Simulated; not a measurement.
System: ZnSnP2, space group R3m (No. 160), 4 atoms in the primitive cell, relaxed with r2SCAN; unstrained, a = 4.002 Å, c = 19.589 Å (hexagonal axes). The cell is strained biaxially in the xy plane; the length along z and the atoms are relaxed again with r2SCAN. Points keep the names and reduced coordinates of the unstrained primitive cell. Computed with an electronic-structure code: r2SCAN, built-in PAW set, no spin polarisation, no spin-orbit coupling, 8×8×8 k mesh, 500 eV cutoff, Fermi-Dirac smearing of 0.02 eV.

At 0 % the lowest conduction levels at the points plotted lie 0.11 eV (Γ), 0.34 eV (F), 0.85 eV (Z) and 1.29 eV (L) above the valence top at Γ.

### How does each level move from −4 % to 0 %?

Γ falls by 0.20 eV, F rises by 0.14 eV, Z falls by 0.46 eV and L rises by 0.09 eV. Straight lines through the points have slopes of −48 at Γ, +35 at F, −115 at Z and +23 at L (meV for each 1 % of strain). Going by straight lines between the points, the lowest is the one at F up to about −2.6 % and the one at Γ beyond. With the valence top at Γ, the lowest of these transitions turns from indirect to direct near −2.6 %.

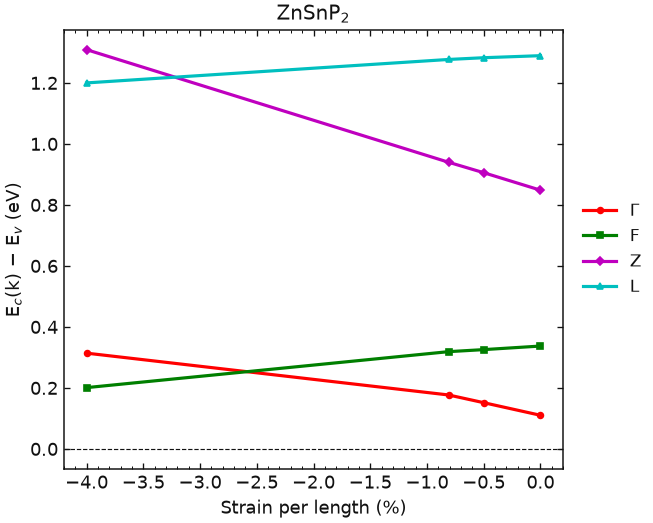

Lowest conduction level at each named k point, counted from the valence-band top at Γ. The names follow the standardised cell of this lattice; in reduced coordinates of the cell that was run, F is (−0.5, 0, −0.5), Z is (−0.5, −0.5, −0.5) and L is (0, 0, −0.5).

| strain | Γ (eV) | F (eV) | Z (eV) | L (eV) |
| --- | --- | --- | --- | --- |
| −4 % | 0.31 | 0.20 | 1.31 | 1.20 |
| −0.81 % | 0.18 | 0.32 | 0.94 | 1.28 |
| −0.5 % | 0.15 | 0.33 | 0.91 | 1.28 |
| 0 % | 0.11 | 0.34 | 0.85 | 1.29 |

Spin-orbit coupling is left out, which matters for Sn. The PAW data sets were made with another functional. LDA, GGA and most meta-GGA functionals understate gaps. The cell was built by a generator and needn't be a form met in nature. The usual form of ZnSnP2 is chalcopyrite.

Timing: 4 timed runs behind this (r2SCAN single point; inputs of 4 atoms) needed 10 to 39 s of wall time each, on 2 to 4 threads of Arm Neoverse N1 or Arm Neoverse V1 (where recorded). Launch command of the longest: `dft run input.yaml --threads 2 --pin off --max-ram 2211MiB --backend cpu --events-out ev --progress --plain --runs-dir out`. Some hosts were shared, so the times are rough. The program was a development build.
